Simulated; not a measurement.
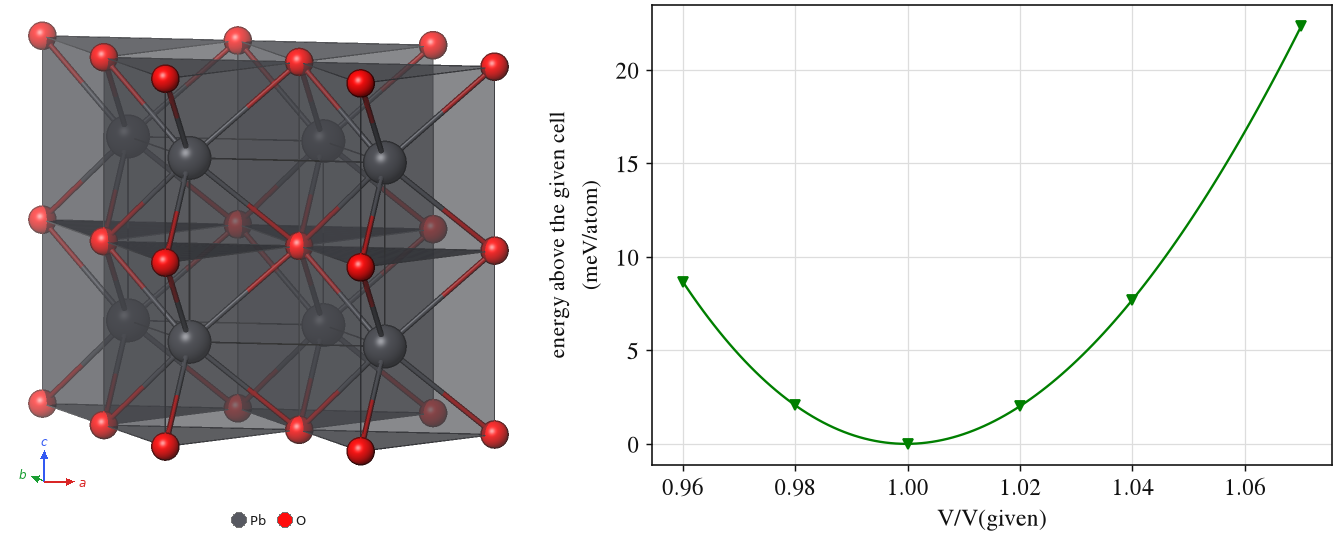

The picture above shows the energy above the given cell against V/V(given) for PbO, space group P-6m2 (No. 187) (cell built by us, not taken from a database). The conventional cell is drawn beside the plot.

Starting cell:
```cif
data_structure
_symmetry_space_group_name_H-M 'P 1'
_symmetry_Int_Tables_number 1
_cell_length_a 3.5261
_cell_length_b 3.5261
_cell_length_c 3.2671
_cell_angle_alpha 90.000
_cell_angle_beta 90.000
_cell_angle_gamma 120.000
_cell_volume 35.18
loop_
_atom_site_label
_atom_site_type_symbol
_atom_site_fract_x
_atom_site_fract_y
_atom_site_fract_z
_atom_site_occupancy
Pb1 Pb 0.00000 0.00000 0.00000 1
O1 O 0.66667 0.33333 0.50000 1
```

Computed with an electronic-structure code: plane-wave density functional theory, PAW datasets, Gaussian smearing 0.05 eV: equation of state, the given cell scaled in volume with shape and atoms relaxed at each volume (as far as symmetry leaves them free); third-order Birch-Murnaghan fit. Level: r2SCAN, no spin polarisation.

- PAW set: soft_2
- wave cutoff: 500 eV
- k mesh: 12×12×10
- symmetry use: detected

V(given) is 17.59 Å³/atom.

From this curve and the settings, what does the calculation give for the pressure and gap on the k mesh at the same points?

The pressure falls from 4.120 GPa at V/V(given) 0.96 to −5.452 GPa at 1.07, and changes sign near 1.00. The gap on the k mesh stays open and runs from 0.200 eV at V/V(given) 0.96 to 0.276 eV at 1.07.

| V/V(given) | pressure (GPa) | gap on the k mesh (eV) |
| --- | --- | --- |
| 0.96 | 4.120 | 0.200 |
| 0.98 | 1.940 | 0.258 |
| 1.00 | −0.021 | 0.261 |
| 1.02 | −1.785 | 0.266 |
| 1.04 | −3.370 | 0.270 |
| 1.07 | −5.452 | 0.276 |

Limits of the calculation: a displaced or strained cell of this compound lies below its relaxed cell; the elastic constants find this structure unstable.

Wall-clock times with 2 atoms in the input, where recorded: r2SCAN fixed-volume relaxation (5 runs), 25 to 31 s each; r2SCAN single point, 28 s. They ran on 2 threads of Arm Neoverse V2. Launch command: `dft run input.yaml --threads 2 --pin off --max-ram 2662MiB --backend cpu --events-out ev --progress --plain --runs-dir out`. The times give a sense of scale, and aren't a controlled comparison. The hosts were shared, so the times are rough. The program was a development build.
